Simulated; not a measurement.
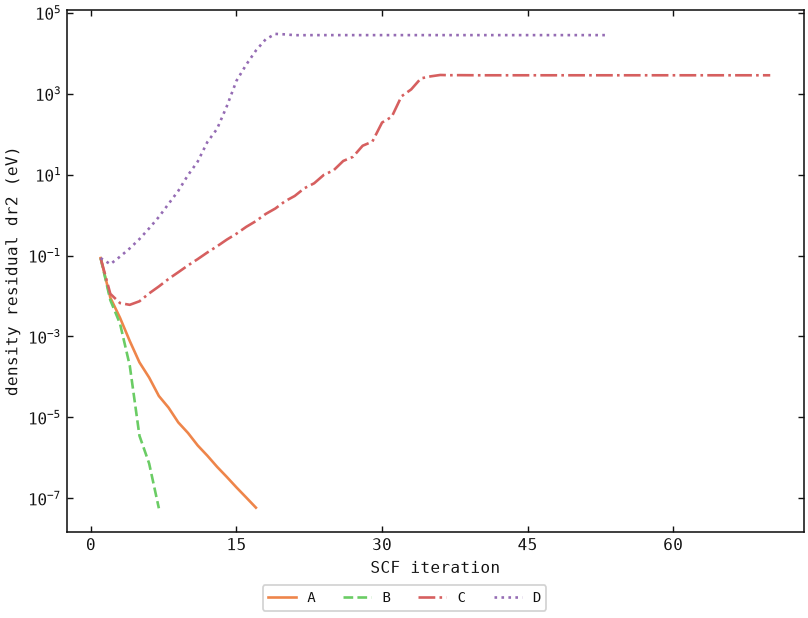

Convergence of one system under several settings.
System: GaF3 (P1, 8 atoms in the cell).
Method: DFT, r2SCAN, PAW, plane waves, scalar-relativistic; cutoff 500 eV, 3×3×3 k-mesh, Gaussian smearing of 0.05 eV.
All start from atomic densities corrected by a trained network.
Iteration limit: 70.

A: linear mixing, beta 0.7, Kerker
B: Broyden, beta 0.5, history 16, no preconditioner
C: linear mixing, beta 1.0, Kerker
D: linear mixing, beta 0.9, no preconditioner

### Which runs converged, and in how many iterations?

Run B converged in 7 iterations. Run A converged in 17 iterations. Run C stopped unconverged after 70 (divergence). Run D was cut off by the time limit at iteration 53 (divergence).

### Which setting needs the fewest iterations here?

Run B (Broyden, beta 0.5, history 16, no preconditioner), with 7 against 17 for the next.

The converged runs agree in energy within 1 meV per atom.

Run times: 4 timed runs behind this (inputs of 8 atoms; 2 unconverged or failed) lasted 13 s to 8.1 min of wall time each, on 2 threads of Arm Neoverse V1. The hosts were shared, and the program was a development build.
